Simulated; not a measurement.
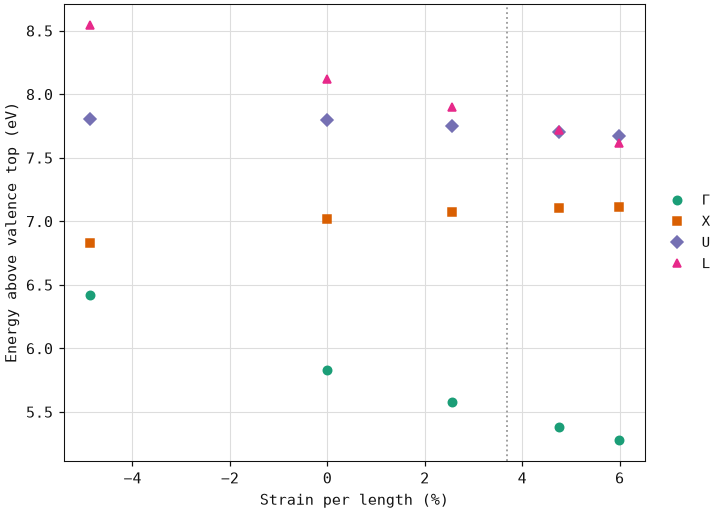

Lowest conduction level at each named k point, counted from the valence-band top at Γ. The names follow the standardised cell of this lattice; in reduced coordinates of the cell that was run, X is (0.5, 0, 0.5), U is (0.625, 0.25, 0.625) and L is (0.5, 0.5, 0.5). One run is left out (dotted line).

System: rocksalt KCl, space group Fm-3m, 2 atoms in the primitive cell, relaxed with r2SCAN; unstrained, cubic a = 6.290 Å. All lengths are scaled by the strain listed; symmetry fixes the atoms. Points keep the names and reduced coordinates of the unstrained primitive cell. Level of theory: r2SCAN, built-in PAW set, no spin polarisation, no spin-orbit coupling, 8×8×8 k mesh, 500 eV cutoff, fixed occupations.

```
 strain  Γ (eV)  X (eV)  U (eV)  L (eV)
−4.87 %    6.42    6.83    7.81    8.55
    0 %    5.83    7.02    7.79    8.12
+2.56 %    5.57    7.08    7.75    7.90
+4.76 %    5.38    7.10    7.70    7.71
+5.98 %    5.28    7.11    7.67    7.62
```

Q: What does the missing run, at +3.69 %, give?

A: Fits through the other points give 5.47 eV at Γ (a parabola), 7.09 eV at X (a parabola), 7.73 eV at U (a parabola) and 7.81 eV at L (a straight line). The run itself gives 5.47, 7.09, 7.73 and 7.80 eV, within 0.01 eV of the estimates.

Q: How fast do the levels move with strain?

A: Straight lines through the points have slopes of −106 at Γ, +27 at X, −12 at U and −86 at L (meV for each 1 % of strain). The points bend away from straight lines by up to 0.04 eV, so these are means over the range.

Q: Which of these conduction levels is lowest, and does that change?

A: The lowest is the one at Γ, over the whole range, so among these points the gap stays direct.

The PAW data sets were made with another functional. LDA, GGA and most meta-GGA functionals understate gaps.

Time and hardware: 6 timed runs behind this (r2SCAN single point; inputs of 2 atoms) needed 1.5 to 2.6 s of wall time each (median 1.8 s), on 4 threads of Arm Neoverse V1 or Arm Neoverse V2 (where recorded). Some hosts were shared, and the program was a development build.
